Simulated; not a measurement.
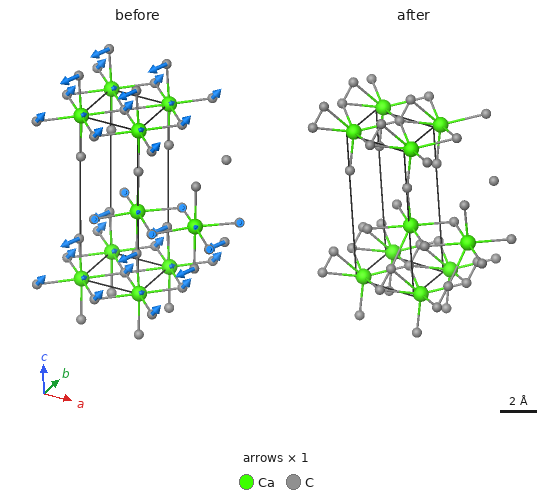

The structure of crystalline CaC₂ (a generated structure, set up in P1) (coarse preliminary run) before (left) and after (right) a relaxation, at one scale. The blue arrows give the displacements (the part carried along by the change of the cell is left out), at their true length.

The picture is a ball-and-stick view of the cell of the calculation, repeated 2 × 1 × 1 with one cell outlined, seen from a free direction.

Level of theory: DFT PBE, scalar-relativistic, plane waves, PAW. (plane-wave cutoff 420 eV; k-point mesh 6 × 6 × 2; occupations gaussian; smearing width 0.2 eV; collinear spin; cell and atoms relaxed; force threshold 0.025 eV/Å; at most 60 steps)

Describe what moved and what it gained.

Answer. The run was cut off at its time limit before the relaxation converged, so the last structure is only a point on the way. The atom that moves furthest relative to the cell is a C atom (1.21 Å roughly along [−2 −3 0]). Largest moves by element: C 1.21 Å, Ca 0.36 Å. The volume changes by −16.0 %, with a 3.621 → 3.601 Å (−0.5 %), b 3.704 → 3.556 Å (−4.0 %), c 10.217 → 9.071 Å (−11.2 %), α 90.2° → 92.7°, β 91.6° → 97.2°, γ 90.1° → 89.5°. Among the contacts that change: C–C 3.508 → 1.385 Å, C–Ca 2.774 → 2.413 Å, C–Ca 2.411 → 2.627 Å, C–Ca 2.589 → 2.407 Å. New near contacts form: C–C (3.51 → 1.39 Å). Bond angles that change, for instance: Ca–C–Ca 174.4° → 107.8°, C–Ca–C 176.4° → 131.2°, C–Ca–C 94.8° → 126.6°. The space group stays P1 (No. 1). After 7 geometry steps the energy has fallen by 1310 meV per atom. Largest force component: 0.56 eV/Å at the start, 5.6 eV/Å at the end. The pressure goes from −0.88 to −1.59 GPa.

Timing: the PBE cell relaxation behind this (6 atoms in its input) was stopped at its time limit after 6.2 min of wall time on one thread of Arm Neoverse V1, with a peak memory of 0.49 GiB. The command was `dft run input.yaml --threads 1 --pin off --max-ram 2048MiB --backend cpu --events-out ev --progress --plain --runs-dir out`. The host was shared, so the time is rough. The program was a development build.
